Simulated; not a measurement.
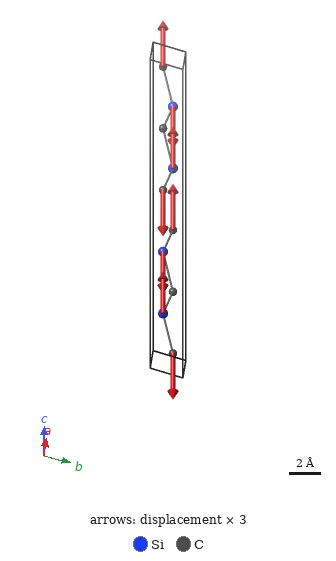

This is a relaxation of a crystal of Si$_{2}$C$_{3}$ (a generated structure, set up in P6_3/mmc) (coarse preliminary run). The starting structure is drawn; red arrows show the displacements (the part carried along by the change of the cell is left out), magnified 3 times.

Style: ball-and-stick. Shown: the cell of the calculation, from a free direction.

Level of theory: DFT PBE, scalar-relativistic, plane waves, PAW. (plane-wave cutoff 420 eV; k-point mesh 6 × 6 × 1; occupations gaussian; smearing width 0.1 eV; no spin polarisation; cell and atoms relaxed; force threshold 0.04 eV/Å; at most 70 steps)

What did the optimiser do to the structure, and how much energy did it gain?

Answer. After 19 accepted moves (20 points after the start) the energy has fallen by 2585 meV per atom. The largest force component goes from 0.24 to 0.014 eV/Å. Pressure: −19.67 GPa at the start and 0.09 GPa at the end. The SCF was repeated once at an unchanged geometry on a basis and grid sized afresh for the cell, which shifted the energy by 0.3 meV per atom at most. The largest moves relative to the cell, 1.14 Å, are those of C atoms. By element the largest moves are C 1.14 Å, Si 1.04 Å. Cell: a = b 2.636 → 2.617 Å (−0.7 %), c 22.878 → 22.868 Å (0.0 %). Volume −1.5 %. Near-neighbour distances that change, for instance: Si–Si 4.576 → 2.495 Å, C–Si 2.748 → 4.718 Å, C–C 2.748 → 1.511 Å, C–Si 2.748 → 1.959 Å. New near contacts form, among them: C–C (2.75 → 1.51 Å). The space group stays P6_3/mmc (No. 194). The run took 2.1 min on 1 thread of Intel(R) Xeon(R) Processor @ 2.50GHz (Skylake/Cascade Lake), on a shared host, peak memory 0.41 GiB.

Limits of the set-up: the k-point mesh may be coarse for a cell with partly filled bands.
